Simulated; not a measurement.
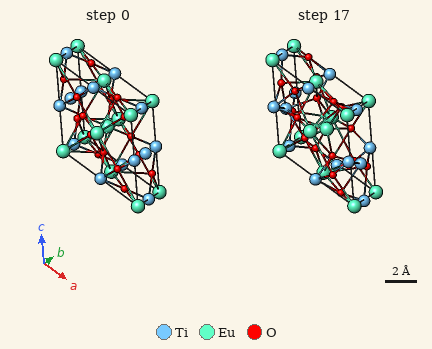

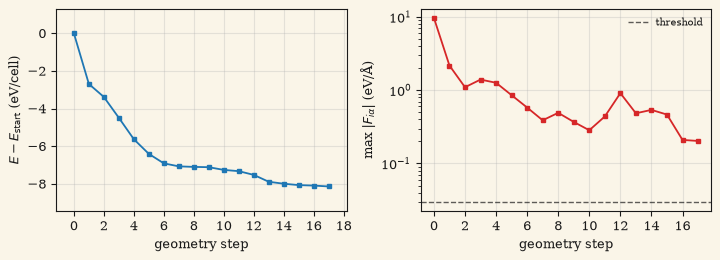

First and last geometry of a relaxation of a defect cell of composition EuTiO3, with the history of the run. A ball-and-stick model of the cell of the calculation, seen slightly off an axis.

Atoms near the defect were shaken at random by about 0.03 Å in each direction, so part of the fall in energy undoes that.

Level of theory: DFT PBEsol+U, scalar-relativistic, plane waves, PAW. (plane-wave cutoff 420 eV; k-point mesh 3 × 3 × 3; occupations gaussian; smearing width 0.02 eV; U Eu 6.0, Ti 3.0 eV; collinear spin; atoms relaxed in a fixed cell; force threshold 0.03 eV/Å; at most 40 steps)

### Read the history and describe the run.

The run was cut off at its time limit before the relaxation converged, so the last structure is only a point on the way. After 17 geometry steps the energy has fallen by 8.138 eV per cell of the calculation. The largest force component goes from 9.7 to 0.2 eV/Å. The largest move is that of an O atom, 0.94 Å roughly along [3 1 1]. Largest moves by element: O 0.94 Å, Ti 0.73 Å, Eu 0.40 Å. The lattice vectors keep their values. Some distances before and after: Eu–O 2.723 → 3.605 Å, O–Ti 2.813 → 2.005 Å, Eu–O 2.768 → 3.518 Å, Eu–O 2.729 → 3.475 Å. New near contacts form, among them: O–Ti (2.67 → 2.15 Å), O–Ti (2.72 → 2.19 Å), O–Ti (2.77 → 2.14 Å), O–Ti (2.81 → 2.00 Å). Near contacts open, among them: Eu–O (2.72 → 3.61 Å). Among the angles between lasting bonds that change: Eu–O–Ti 179.5° → 129.5°, Eu–O–Ti 177.6° → 133.0°, Eu–O–Ti 176.7° → 132.2°. Cost: 31 min on 8 threads of Intel(R) Xeon(R) Platinum 8259CL CPU @ 2.50GHz (Skylake/Cascade Lake) (shared host), peak memory 3.8 GiB.

Limits of the set-up: the periodic images lie only 6.8 Å apart, so the values are limited by the cell's size.
